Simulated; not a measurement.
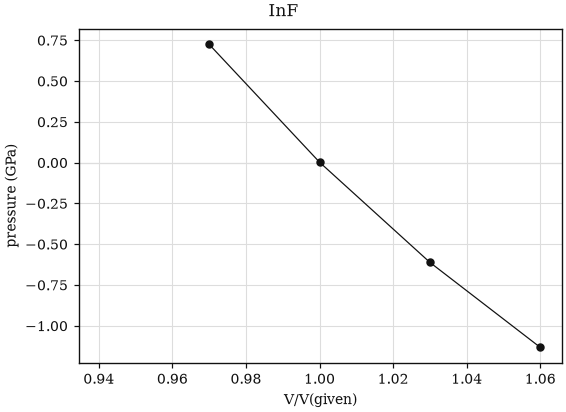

Plotted: pressure against V/V(given) for InF, space group F-43m (No. 216) (cell built by us, not taken from a database).

Cell as given: a = 4.249 Å, b = 4.249 Å, c = 4.249 Å, α = 60.00°, β = 60.00°, γ = 60.00°; 2 atoms.

Method: periodic Kohn-Sham DFT of a crystal at fixed atoms, scaled to the stated factor times the given cell; pressure positive in compression. Level: PBE.

- method: frozen-core PAW
- relativity: scalar
- k mesh: 13×13×13
- occupations: Fermi–Dirac
- smearing width: 0.05 eV
- wave cutoff: 420 eV
- PAW set: soft_2

V(given) is 27.12 Å³/atom.

The point at V/V(given) 0.941 is left out of the plot. What does the calculation give there?

| V/V(given) | pressure (GPa) |
| --- | --- |
| 0.941 | 1.561 |

Timing: 5 timed runs behind this (inputs of 2 atoms) needed 4.8 to 17 s of wall time each (median 7.1 s), on one thread (processor not recorded). The program was a development build.
